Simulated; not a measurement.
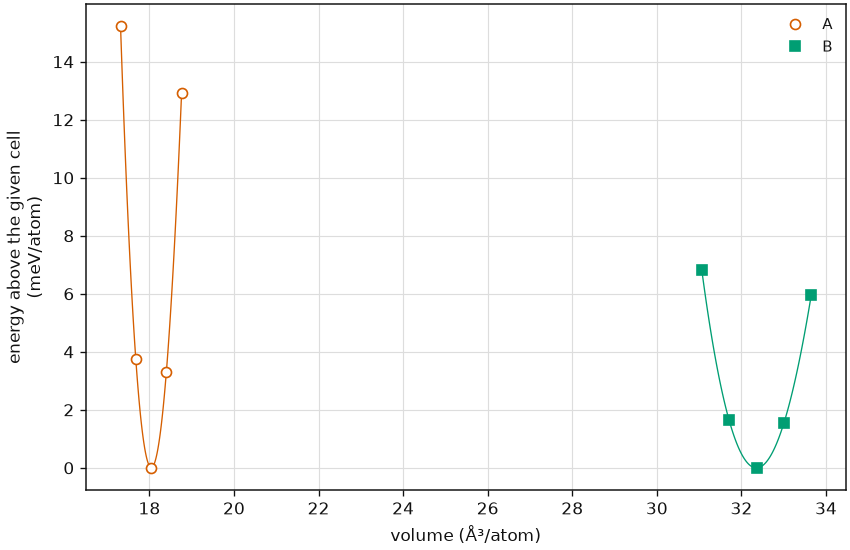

The figure compares two calculations of the energy against volume, each curve from its own zero. The first is for SrTe, space group Pm-3m (No. 221) (cell built by us, not taken from a database).

The cell holds 2 atoms.

Method: plane-wave density functional theory, PAW datasets, Gaussian smearing 0.05 eV: equation of state, the given cell scaled in volume with shape and atoms relaxed at each volume (as far as symmetry leaves them free); third-order Birch-Murnaghan fit. Level: PBEsol, no spin polarisation.

| setting | value |
| --- | --- |
| PAW set | soft_2 |
| wave cutoff | 420 eV |
| k mesh | 8×8×8 |
| symmetry use | detected |

In the second, Sr is replaced by Rh on all its sites, which gives TeRh in the same structure. The second calculation uses k mesh 10×10×10.

> Which of A and B is the second calculation, and what did the change do?

A. The equilibrium volume falls from 32.36 to 18.05 Å³/atom (−44 %) and the bulk modulus rises from 39.4 to 155.3 GPa (+294 %).

V0 and the bulk modulus come from third-order Birch–Murnaghan fits.

Run times: 10 of the runs behind this (PBEsol single point; inputs of 2 atoms) took 1.2 to 4.9 s of wall time each (median 1.6 s), on 4 threads (processor not recorded). The program was a development build.
